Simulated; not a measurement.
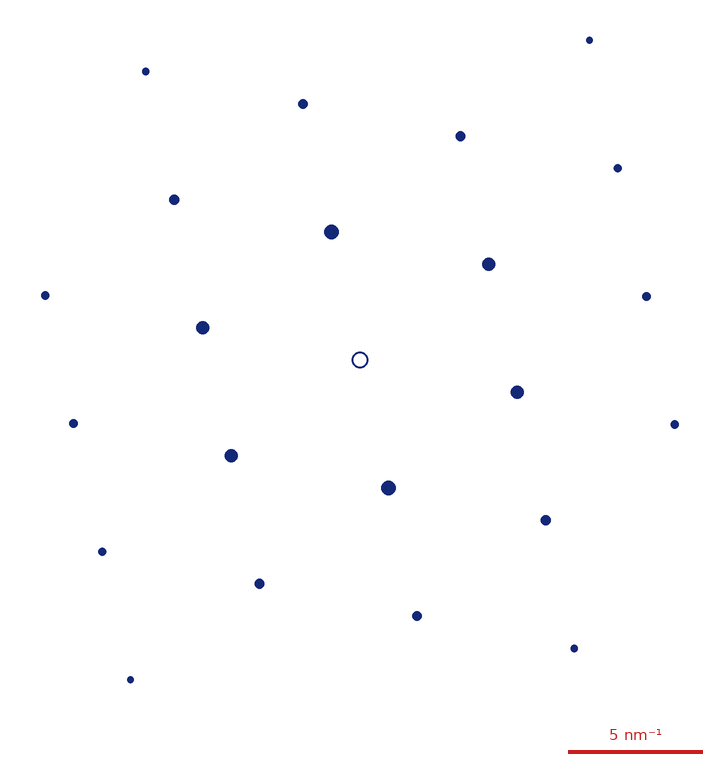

The pattern is a kinematic simulation for 100 kV electrons (no multiple scattering; isotropic B = 0.3 Å²).

> What net do the spots form, and what spacings does it show?

The spots form a centred rectangular net whose two shortest vectors correspond to d = 2.03 Å and 1.66 Å, 65.9° apart.

> What is the point symmetry of the pattern, intensities included?

2mm. A zero-layer kinematic pattern is always centrosymmetric (Friedel's law).

> Which crystal and zone produced it?

This cannot be fixed from one zone alone; the pattern is [210] of Y, space group Im-3m (No. 229), a = 4.066 Å. The net vectors are 0 0 2 and 1 -2 1. Structure: the input geometry of an electronic-structure calculation (not necessarily at equilibrium); the starting structure was generated, so it need not be a known form of this composition.

Run time: the r2SCAN single point behind this took 10 s of wall time on 2 threads (processor not recorded). The program was a development build.
